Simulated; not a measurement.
System: fluorite-type MgCl₂, space group Fm-3m (No. 225), 3 atoms in the primitive cell, relaxed with r2SCAN; unstrained, cubic a = 6.333 Å. The cell is strained biaxially in the (111) plane; the length along [111] and the atoms are relaxed again with r2SCAN. Points keep the names of the unstrained cell; those that the strain makes unlike carry their directions on the cubic axes x, y, z. Computed with an electronic-structure code: PBE, built-in PAW set, no spin polarisation, no spin-orbit coupling, 8×8×8 k mesh, 420 eV cutoff, Fermi-Dirac smearing of 0.02 eV.

At 0 % the lowest conduction levels at the points plotted lie 3.33 eV (Γ), 3.83 eV (X), 5.65 eV (L [1−1−1]/[1−11]/[11−1]) and 5.65 eV (L [111]) above the valence top at X.

**How does each level move from −0.5 % to +3.65 %?**

Γ rises by 0.29 eV, X goes from 3.86 through a minimum of 3.82 eV near +0.48 % to 4.00 eV, L [1−1−1]/[1−11]/[11−1] rises by 0.17 eV and L [111] rises by 0.56 eV. Unstrained, the L points are equivalent. At +3.65 % the lowest conduction level is 5.78 eV at L [1−1−1]/[1−11]/[11−1] and 6.07 eV at L [111] above the valence top, a splitting of 0.29 eV, or 79 meV for each 1 % of strain on average. The lowest is the one at Γ, over the whole range, so among these points the gap stays indirect.

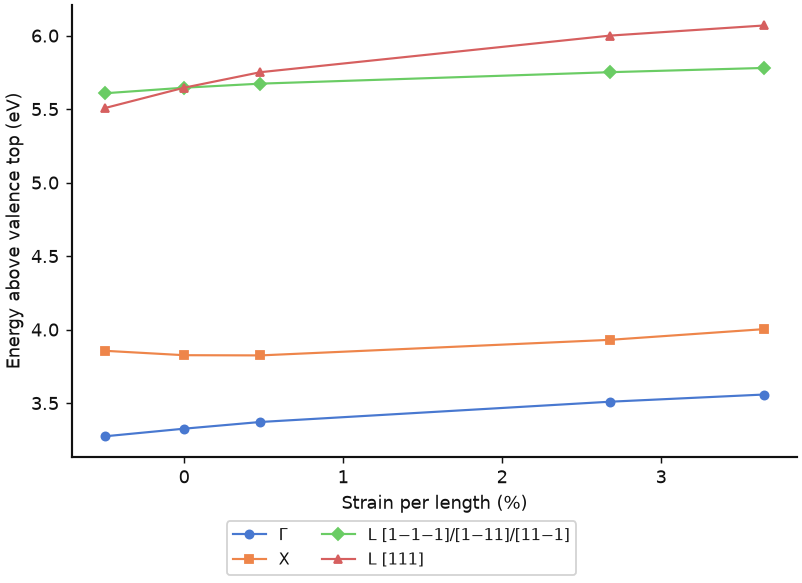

Lowest conduction level at each named k point, counted from the valence-band top at X.

```
 strain  Γ (eV)  X (eV)  L [1−1−1]/[1−11]/[11−1] (eV)  L [111] (eV)
 −0.5 %    3.27    3.86                          5.61          5.51
    0 %    3.33    3.83                          5.65          5.65
+0.48 %    3.37    3.82                          5.67          5.75
+2.68 %    3.51    3.93                          5.75          6.00
+3.65 %    3.56    4.00                          5.78          6.07
```

LDA, GGA and most meta-GGA functionals understate gaps. The cell was built by a generator and needn't be a form met in nature. The usual form of MgCl2 is layered (CdCl2-type).

Cost: 5 timed runs behind this (PBE single point; inputs of 3 atoms) took 1.4 to 6.3 s of wall time each (median 1.5 s), on 2 to 4 threads (processor not recorded). Launch command of the longest: `dft run input.yaml --threads 2 --pin off --max-ram 2211MiB --backend cpu --events-out ev --progress --plain --runs-dir out`. The program was a development build.
